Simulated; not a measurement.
Al₃GaN₄

Input

```
crystal:
  lattice:
    - [2.9142842078, 0.0, 0.0]
    - [0.0, 2.9142842078, 0.0]
    - [0.0, 0.0, 8.260757719]
  atoms:
    - { symbol: Al, position: [0.0, 0.0, 0.0] }
    - { symbol: Al, position: [0.5, 0.5, 0.2458370852] }
    - { symbol: Al, position: [0.5, 0.5, 0.7541629148] }
    - { symbol: Ga, position: [0.0, 0.0, 0.5] }
    - { symbol: "N", position: [0.0, 0.0, 0.7561047541] }
    - { symbol: "N", position: [0.5, 0.5, 0.0] }
    - { symbol: "N", position: [0.0, 0.0, 0.2438952459] }
    - { symbol: "N", position: [0.5, 0.5, 0.5] }
basis:
  ecutwfc: 420
kpoints:
  mp_grid: { grid: [10, 10, 4] }
  band_path:
    path:
      - [[0.0, 0.0, 0.0], [0.0, 0.5, 0.0], [0.5, 0.5, 0.0], [0.0, 0.0, 0.0], [0.0, 0.0, 0.5], [0.0, 0.5, 0.5], [0.5, 0.5, 0.5], [0.0, 0.0, 0.5]]
      - [[0.0, 0.5, 0.0], [0.0, 0.5, 0.5]]
      - [[0.5, 0.5, 0.0], [0.5, 0.5, 0.5]]
    npoints: 14
hamiltonian:
  xc: pbe
scf:
  occupations: { method: gaussian, width: 0.02 }
  n_extra_bands: 20
output:
  forces: true
  stress: true
  eigenvalues: true
  populations: true
  dos: { projected: true, de: 0.02, nscf_kmesh: { grid: [15, 15, 6] } }
  bader: true
  write_density: true
  write_potential: true
  elf: true
  volumetric_format: npy
```

Run with:

```sh
dft run input.yaml --threads 1 --pin off --max-ram 2560MiB --backend cpu --events-out ev --progress --plain --runs-dir out
```

Below, planes, directions and counts refer to the conventional cell (a = 2.91 Å, b = 2.91 Å, c = 8.26 Å, α = 90.00°, β = 90.00°, γ = 90.00°).

Space group P4/mmm; a structure generated by program, which may or may not match a known phase.

Level of theory: DFT PBE, scalar-relativistic, plane waves, PAW.

The density is the valence pseudo-density of a PAW calculation; it isn't the true density close to the nuclei.

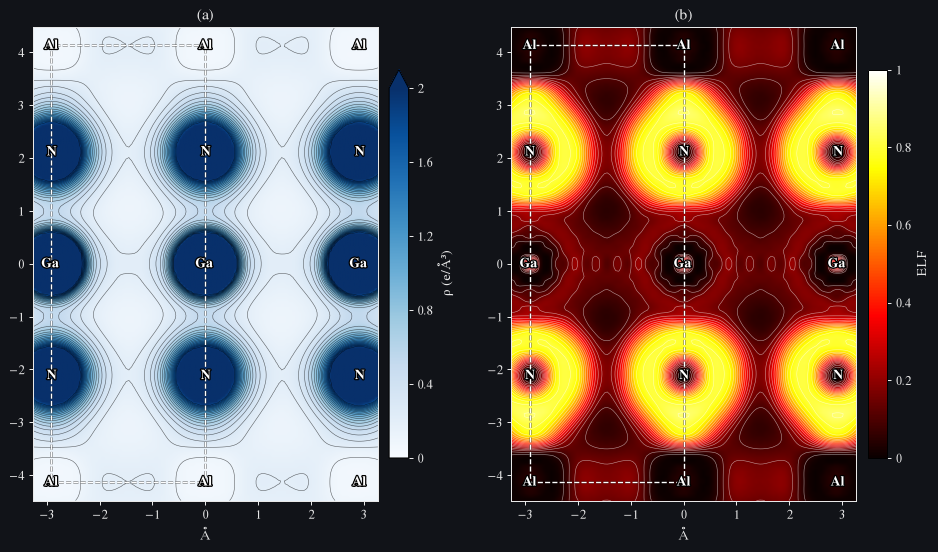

Figure 1. (a) valence electron density; (b) ELF on the (010) plane of the conventional cell.

> Interpret the plot.

- The plane passes through Al, Ga and N nuclei.
- Al–N (2.01 Å): ρ at the midpoint is about 0.53 e/Å³; the ELF peaks at about 0.85 in the valence shell of N, 0.8 Å from its nucleus, and is about 0.80 at the midpoint.
- Ga–N (2.12 Å): ρ at the midpoint is about 0.53 e/Å³; the ELF peaks at about 0.80 in the valence shell of N, 0.7 Å from its nucleus, and is about 0.30 at the midpoint.
- Between the atoms the lowest density in this plane is 0.1 e/Å³.

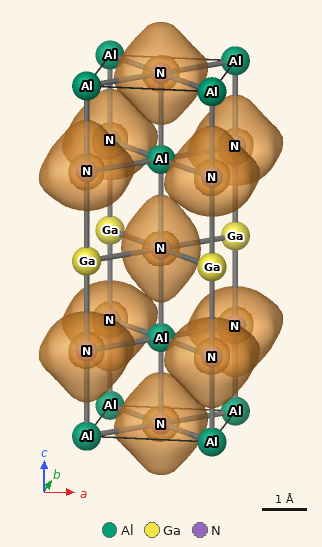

Figure 2. Isosurface of the electron localisation function at 0.65 (orange), seen slightly off an axis. Core shells and regions of very low density are left out. Sticks mark near contacts.

> Identify the bonds, lone pairs and shells in this picture.

At this value the surface marks out three regions on N in which the atom's valence shell and bonds are merged and one region wrapped around N (its valence shell), counted in one cell of 8 atoms. Any copies at cell faces, edges or corners count once. Profiles from the grid: Ga–N (2.06 Å): the ELF peaks at about 0.80 in the valence shell of N, 0.7 Å from its nucleus, and is about 0.35 at the midpoint.

> Does the calculation give a band gap?

It is gapped, with a Kohn–Sham gap of 2.3 eV at the computed k-points, an upper bound to the gap of this method.

> What Bader charges does the calculation give?

Electrons move from Al and Ga towards N. Bader charges: Al +2.48, Ga +1.68 and N −2.48 to −1.94 e.

Run time: the PBE single point behind this (8 atoms in its input) took 3.5 min of wall time on one thread of Intel Xeon at 2.5 GHz (Skylake/Cascade Lake), with a peak memory of 0.52 GiB. The host was shared, and the program was a development build.
